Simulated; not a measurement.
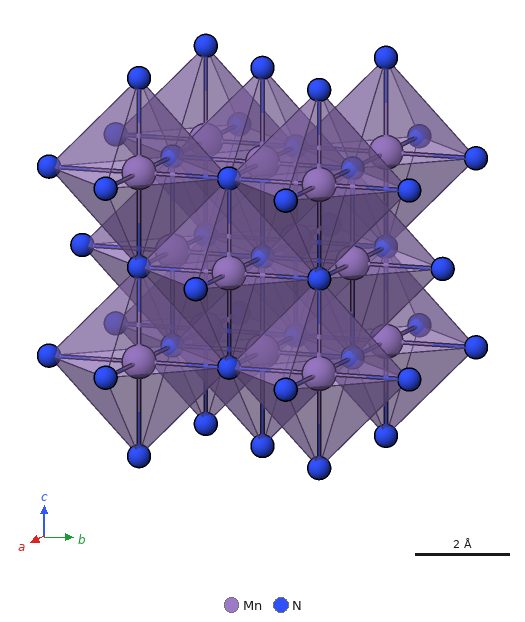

The structure as given in the input (polyhedral view of the cell 4 times as large as that of the calculation, set on its symmetry axes, seen slightly off an axis; polyhedra are completed across the faces of the cell).

## Band-structure calculation, with input and output: MnN

MnN (2 atoms in the cell), computed with DFT, LDA, PAW with the program's default frozen-core files, scalar-relativistic, spin-polarised.

It belongs to a series of runs on one base structure; here: functional lda, PAW files. Figures and captions count atoms from 1; the log counts them from 0 in places.

**The program's output**
```
Engine: dft, aarch64-unknown-linux-gnu
Pseudopotentials: kind: paw
Pseudopotential: Mn, paw, valence charge 15, recommended cutoff 420 eV (normal), Mn.paw
Pseudopotential: N, paw, valence charge 5, recommended cutoff 420 eV (normal), N.paw
Functional definition: SPW92
  exchange = slater_x
  correlation = pw_c
Crystal: 2 atoms, lattice volume = 17.315 Å³
Basis set: ecut = 420 eV, 331 PW (Γ)
Bands: 16, of which v1, the nominal top of the filled ones, is band 10 counted from 1 (9 counted from 0)
Symmetry: 48 space group operations
Space group: Fm-3m (ITA 225), of the structure as read, at distance tolerance 2.6e-5 Å
Magnetic group: BNS 225.116 (UNI 1618), of the structure as read, at distance tolerance 2.6e-5 Å
k-points: 104 of 2744
Non-local potential: Mn, projectors of the file, l = 0: 3, l = 1: 2, l = 2: 3, l = 3: 1
Non-local potential: N, projectors of the file, l = 0: 2, l = 1: 2, l = 2: 1
PAW form: soft (Blöchl's): semilocal exchange-correlation on the pseudo side does not see the compensation charge
PAW frozen core: Mn, regenerated for the run's functional, and the local potential with it (the file was generated under x = pbe(κ = 0.804, μ = 0.2195149727645171), c = pbe(β = 0.06672455060314922))
PAW frozen core: N, regenerated for the run's functional, and the local potential with it (the file was generated under x = pbe(κ = 0.804, μ = 0.2195149727645171), c = pbe(β = 0.06672455060314922))
PAW one-centre angular grid: Mn, 590 points (default); XC on 64 Gauss nodes
PAW one-centre angular grid: N, 110 points (default); XC on 64 Gauss nodes
Initial density: superposition of atomic densities (chi_scale 0.1, normalization cell, long waves kept (reshape's long-wave potential 0.00 eV rms))
Starting moments: Σ|m| = 4 μB on 1 of 2 sites
Initial wavefunctions: pseudopotential atomic-orbital guess
Functional: x = slater, c = lda
iter 1 solved again at ethr=2.16e-3 eV; its pass at ethr=3.10e-3 eV (dr2=4.31e-1 eV) is discarded
SCF iter   1: F=—  HF=-4215.407170 eV  |F-HF|=—  |Δ(HF+E_count)|=         —  Δρ=9.14e-2 (↑9.14e-2 ↓5.98e-2)  dr2=4.31e-1  dr2_m=7.69e-1  M=2.938 μB ∫|m|=2.939 μB  β_m=0.30  ethr=2.16e-3  ⟨swp⟩=1.0  Hψ=18741  notcnv=0
Mixer restart at iter 1: flushing history
preconditioner: auto → none  [metal: Δε(μ)=0.017 eV  Ē_g=12.718 eV  σ=0.050 eV  W_gap=0.08  n_scr=8 (ndim 8)  ℏωp=30.9 eV  f_vac=0.000  D(μ)=1.19/eV (n_scr^D=14)  sad-step TF]
SCF iter   2: F=—  HF=-4215.172301 eV  |F-HF|=—  |Δ(HF+E_count)|=   2.35e-1  Δρ=5.23e-2 (↑5.23e-2 ↓4.98e-2)  dr2=9.00e-2  dr2_m=3.50e-1  M=2.939 μB ∫|m|=2.941 μB  β_m=0.53  ethr=2.15e-3  ⟨swp⟩=2.0  Hψ=4458  notcnv=0
SCF iter   3: F=—  HF=-4215.705254 eV  |F-HF|=—  |Δ(HF+E_count)|=   5.33e-1  Δρ=4.91e-2 (↑4.91e-2 ↓1.58e-2)  dr2=2.48e-1  dr2_m=1.36e-1  M=2.783 μB ∫|m|=2.785 μB  β_m=0.47  ethr=4.50e-4  ⟨swp⟩=3.0  Hψ=7933  notcnv=0  defer=55
SCF iter   4: F=—  HF=-4215.668712 eV  |F-HF|=—  |Δ(HF+E_count)|=   3.65e-2  Δρ=1.18e-2 (↑7.34e-3 ↓1.18e-2)  dr2=7.98e-3  dr2_m=1.36e-2  M=2.709 μB ∫|m|=2.714 μB  β_m=0.74  ethr=4.50e-4  ⟨swp⟩=3.0  Hψ=6484  notcnv=0  defer=94
SCF iter   5: F=—  HF=-4215.657293 eV  |F-HF|=—  |Δ(HF+E_count)|=   1.14e-2  Δρ=1.40e-2 (↑5.55e-3 ↓1.40e-2)  dr2=4.17e-2  dr2_m=7.65e-3  M=2.652 μB ∫|m|=2.656 μB  β_m=0.74  ethr=3.99e-5  ⟨swp⟩=2.8  Hψ=6824  notcnv=0  defer=107
SCF iter   6: F=—  HF=-4215.669899 eV  |F-HF|=—  |Δ(HF+E_count)|=   1.26e-2  Δρ=1.30e-3 (↑5.73e-4 ↓1.30e-3)  dr2=2.03e-4  dr2_m=1.04e-4  M=2.683 μB ∫|m|=2.687 μB  β_m=0.75  ethr=3.99e-5  ⟨swp⟩=2.4  Hψ=7405  notcnv=0  defer=115
SCF iter   7: F=—  HF=-4215.669883 eV  |F-HF|=—  |Δ(HF+E_count)|=   1.58e-5  Δρ=6.13e-4 (↑3.58e-4 ↓6.13e-4)  dr2=5.80e-5  dr2_m=2.83e-5  M=2.682 μB ∫|m|=2.686 μB  β_m=0.76  ethr=1.02e-6  ⟨swp⟩=1.9  Hψ=4733  notcnv=0  defer=112
SCF iter   8: F=—  HF=-4215.669894 eV  |F-HF|=—  |Δ(HF+E_count)|=   1.09e-5  Δρ=1.75e-4 (↑1.08e-4 ↓1.75e-4)  dr2=4.06e-6  dr2_m=2.57e-6  M=2.683 μB ∫|m|=2.687 μB  β_m=0.88  ethr=2.90e-7  ⟨swp⟩=1.7  Hψ=3951  notcnv=0  defer=109
SCF iter   9: F=—  HF=-4215.669894 eV  |F-HF|=—  |Δ(HF+E_count)|=   7.51e-7  Δρ=1.75e-5 (↑1.46e-5 ↓1.75e-5)  dr2=1.48e-8  dr2_m=3.84e-8  M=2.683 μB ∫|m|=2.687 μB  β_m=0.94  ethr=2.03e-8  ⟨swp⟩=2.0  Hψ=3996  notcnv=0  defer=109
SCF iter  10: F=-4215.669894 eV  HF=-4215.669894 eV  |F-HF|=5.42e-9  |Δ(HF+E_count)|=   1.48e-8  Δρ=3.73e-6 (↑3.54e-6 ↓3.73e-6)  dr2=6.51e-9  dr2_m=8.08e-10  M=2.683 μB ∫|m|=2.687 μB  ethr=7.39e-11  ⟨swp⟩=6.0  Hψ=16809  notcnv=0
SCF 1 converged in 10 iterations: F = -4215.669894 eV  dr2 = 6.51e-9
  greatest PAW one-centre occupation: 1.002 electrons in one spin orbital (limit 2), on the Mn atom at site 0 (counted from 0), in its partial waves of l = 1
```

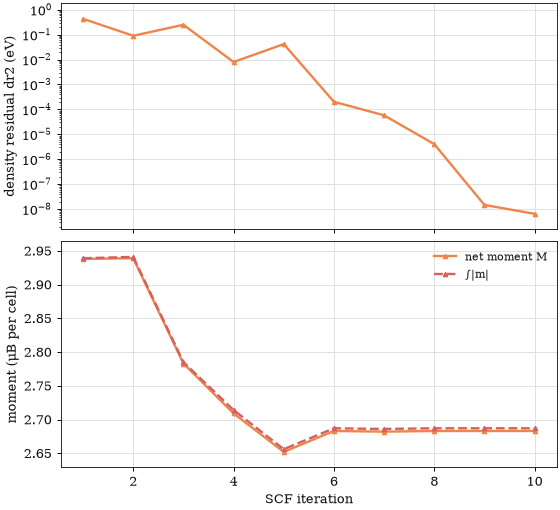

Convergence of the self-consistent field: density residual dr2 and magnetic moment against the SCF iteration. The residual falls unevenly and jumps up by a factor of two or more 2 times on the way down. The net moment goes from 2.9 to 2.7 μB per cell.

```
NSCF: frozen V_eff on 36 k-points
SCF converged after 10 iterations
Magnetization: 2.6830 μB (11.3415 up, 8.6585 down)
Absolute magnetization: 2.6870 μB (∫|ρ↑−ρ↓|, with the PAW one-centre terms)
Spin contamination: 0.0271 ħ² per cell (⟨S²⟩ above its minimum at these occupations)
Per-site moments (μB) at R_I (Å): [(2.3607646940821807, 0.84701328190875), (0.04900397393578185, 0.84701328190875)]
Free energy (F): -4215.669894 eV
Harris-Foulkes:  -4215.669894 eV  (|F-HF|=5.42e-9)
Internal energy: -4215.659430 eV  (E = F + TS)
E sigma→0 (E₀):  -4215.664662 eV
Entropy (-TS):   -0.010465 eV (-5.232 meV/atom)
Fermi energy:    17.136683 eV
--- Per-component energies (eV) ---
  E_band       = -175.860335
  E_kinetic    = 434.278238
  E_local      = -1865.806244  (includes V_loc(G=0)·N_el)
  E_nonlocal   = 293.187429
  E_hartree    = 750.491214
  E_xc         = -172.495744
  E_vxc        = -221.467914  (∫ρ·V_xc dr)
  E_paw        = -1359.686705  (= ΣΔE_a)
  E_vpaw       = -317.036986  (= ΣTr[D̂ρ^β])
  E_aug_tail   = 0.000082  (compensation charges beyond the density's cutoff)
  E_ewald      = -2296.091696
  E_core_change = 0.463997  (= ΣΔE_core)
  E_smearing   = -0.010465  (= −TS)
  E_closure    = -0.000000  (closes the sum)
  Σ components = -4215.669894   (vs F -4215.669894, Δ=0.00e0)
--- Forces (eV/Å), atoms counted from 1 ---
  atom   1  Mn    -0.00000000     0.00000000     0.00000000
  atom   2  N      0.00000000     0.00000000     0.00000000
  max |Σ_I F_I| component: 8.68e-30 eV/Å
--- Stress (GPa, compression-positive) ---
      -21.105549       0.000000       0.000000
        0.000000     -21.105549      -0.000000
        0.000000       0.000000     -21.105549
  P = ⅓ Tr σ = -21.1055 GPa (-211.055 kbar)
--- PAW observables at the nuclei: V_zz in 10²¹ V/m², potentials from the cell's mean, atoms counted from 1 ---
  atom   1  Mn V_zz =    -0.000000   η = 0.0000   by run symmetry: forbidden
            electrostatic potential = -3035.278047 V   contact ρ = 87276.294894 e/Å³   contact ρ_s (e/Å³): all electrons -0.664328, valence +5.148171
  atom   2  N  V_zz =    -0.000000   η = 0.0000   by run symmetry: forbidden
            electrostatic potential = -521.787641 V   contact ρ = 1391.170646 e/Å³   contact ρ_s (e/Å³): all electrons +0.329328, valence +0.388015
--- Band table (eV; the first three rows and the last of 208) ---
  k-point 0 ↑: bands = ["-63.4417", "-32.4637", "-32.4637", "-32.4637", "-0.5644", "14.0373", "14.0373", "14.0373", "14.7892", "14.7892", "15.4646", "15.4646", "15.4646", "22.9648", "32.5800", "35.7910"]
  k-point 1 ↑: bands = ["-63.4405", "-32.4724", "-32.4647", "-32.4647", "-0.4642", "13.6986", "13.8932", "13.8932", "14.3304", "14.3304", "15.4836", "16.1756", "16.1756", "23.2468", "32.0981", "35.7044"]
  k-point 2 ↑: bands = ["-63.4374", "-32.4969", "-32.4675", "-32.4675", "-0.1715", "12.8190", "13.1673", "13.1673", "14.3830", "14.3830", "15.5549", "17.1572", "17.1572", "23.9181", "31.0672", "35.2871"]
  k-point 103 ↓: bands = ["-60.6344", "-29.9042", "-29.8803", "-29.8407", "2.3918", "11.0783", "11.5679", "11.9158", "17.3626", "18.0274", "18.5408", "18.9522", "19.5353", "28.9766", "29.6565", "29.7139"]
```

**File rho_z.tsv**
```
# z_ang	rho[e/angstrom^3]	rho_spin[e/angstrom^3]
# format = dft-planar-average/11
# lattice	0.000000000	2.053365532	2.053365532
# lattice	2.053365532	0.000000000	2.053365532
# lattice	2.053365532	2.053365532	0.000000000
# sites	2
# site	25	0.000000000	0.000000000	0.000000000
# site	7	2.053365532	2.053365532	2.053365532
0.000000	2.399255e0	4.610609e-1
0.145195	2.232140e0	4.187747e-1
0.290390	1.816821e0	3.202060e-1
0.435585	1.339656e0	2.176833e-1
0.580779	9.574398e-1	1.399820e-1
0.725974	7.356526e-1	8.809827e-2
0.871169	6.631419e-1	5.491276e-2
1.016364	6.859695e-1	3.448793e-2
1.161559	7.401765e-1	2.235047e-2
1.306754	7.818378e-1	1.569179e-2
1.451949	7.960967e-1	1.350860e-2
1.597144	7.818378e-1	1.569179e-2
1.742338	7.401765e-1	2.235047e-2
1.887533	6.859695e-1	3.448793e-2
2.032728	6.631419e-1	5.491276e-2
2.177923	7.356526e-1	8.809827e-2
2.323118	9.574398e-1	1.399820e-1
2.468313	1.339656e0	2.176833e-1
2.613508	1.816821e0	3.202060e-1
2.758703	2.232140e0	4.187747e-1
```

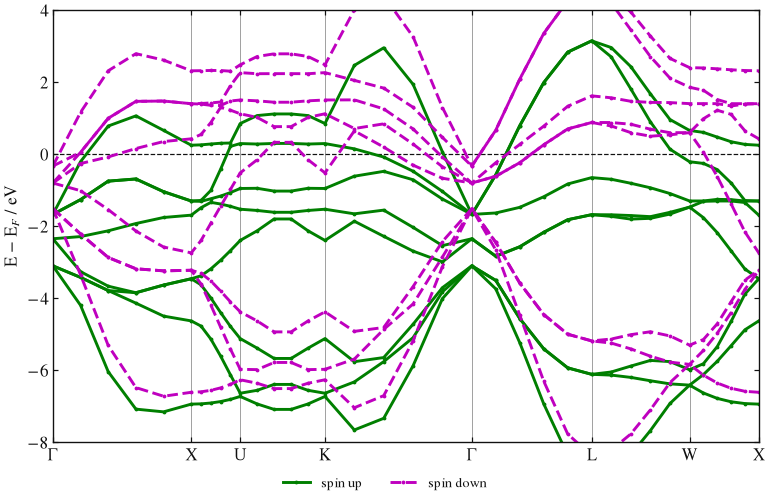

Band structure along Γ–X–U–K–Γ–L–W–X, with energies from the Fermi level. Bands cross the Fermi level: a metal at this level of theory.

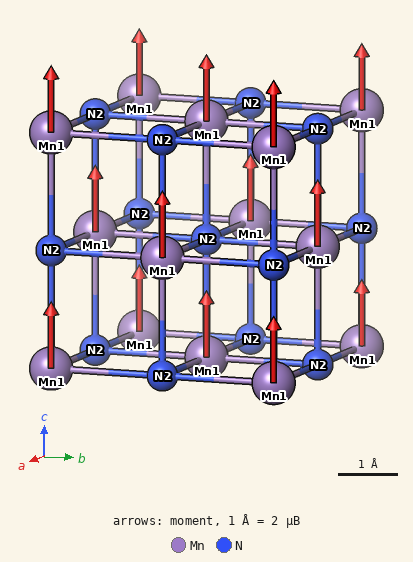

Magnetic moments of the sites as red arrows (ball-and-stick view of the cell 4 times as large as that of the calculation, set on its symmetry axes, seen slightly off an axis; atoms are numbered from 1 in the order of the input); small moments hardly show. The run is collinear, so the axis drawn is arbitrary. Site moments: Mn1 (2.36 μB). They are counted near the atoms and needn't add up to the moment of the cell.

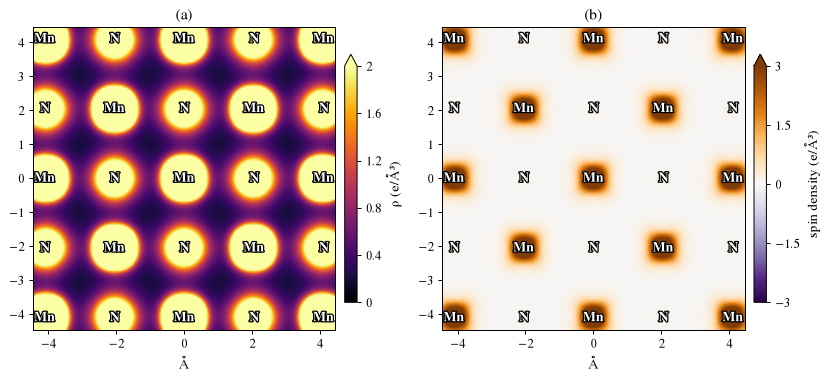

(a) valence electron density; (b) spin density (up minus down) on the (001) plane of the conventional cell. The plane passes through Mn and N nuclei. Mn–N (2.05 Å): ρ is about 0.58 e/Å³ halfway. Away from the nuclei the density in this plane falls to 0.21 e/Å³ at its lowest. The cell of the calculation (2 atoms) carries 2.7 μB net. In a PAW calculation such maps are meaningful between the atoms, not at the nuclei.

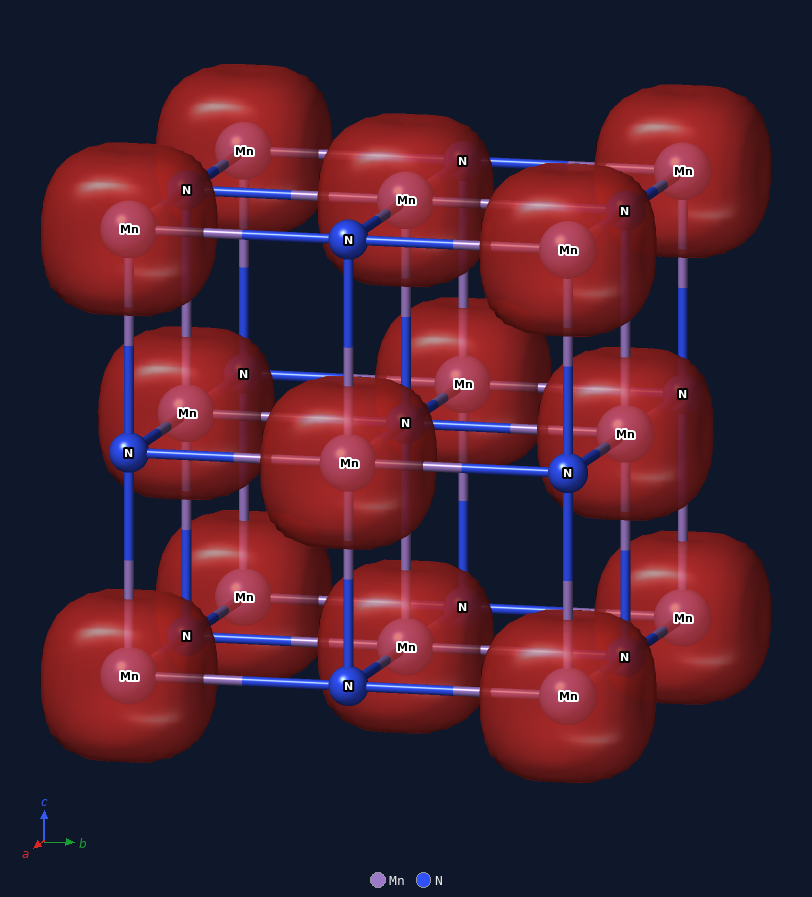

Isosurfaces of the magnetisation density (up minus down) at +0.2 (red) and −0.2 e/Å³ (blue), seen slightly off an axis. Sticks mark near contacts. The outline is the cell set on symmetry axes. The cell of the calculation (2 atoms) carries 2.7 μB net. Only one sign reaches the isovalue.

This output came from the following input.

**Input**
```yaml
crystal:
  lattice:
    - [0.0, 2.0533655319, 2.0533655319]
    - [2.0533655319, 0.0, 2.0533655319]
    - [2.0533655319, 2.0533655319, 0.0]
  atoms:
    - { symbol: Mn, position: [0.0, 0.0, 0.0], spin: 4.0 }
    - { symbol: "N", position: [0.5, 0.5, 0.5] }
magnetization:
  spin_polarized: true
kpoints:
  mp_grid: { grid: [14, 14, 14] }
  band_path:
    path:
      - [0.0, 0.0, 0.0]
      - [0.5, 0.0, 0.5]
      - [0.625, 0.25, 0.625]
      - [0.375, 0.375, 0.75]
      - [0.0, 0.0, 0.0]
      - [0.5, 0.5, 0.5]
      - [0.5, 0.25, 0.75]
      - [0.5, 0.0, 0.5]
    npoints: 5
scf:
  occupations: { method: fermi_dirac, width: 0.05 }
hamiltonian:
  xc: lda
  pseudopotentials: { kind: paw }
output:
  forces: true
  stress: true
  eigenvalues: true
  efg: { contact_densities: true }
  write_density: true
  write_potential: true
  elf: true
  volumetric_format: npy
```

Launch command:
```bash
dft run input.yaml --threads 1 --pin off --max-ram 3072MiB --backend cpu --events-out ev --progress --plain --runs-dir out
```

**Results in brief**

```csv
quantity,value
outcome,converged
space group (tolerance 0.01 Å),Fm-3m (225)
electrons treated,20
free energy,−4215.6699 eV
Fermi energy,17.137 eV
net moment of the cell,2.68 μB
integrated absolute moment,2.69 μB
pressure,−21.11 GPa
field gradient V_zz (10²¹ V/m²),zero at all sites
electronic character,metal
largest force (length of the vector),under 0.001 eV/Å
hardware,"1 thread of Arm Neoverse V1, 24 GiB of memory available, shared host"
wall time,8 s
peak memory,0.36 GiB
```

The cell is under a tension of 21 GPa at this level, so it is not at its equilibrium volume.
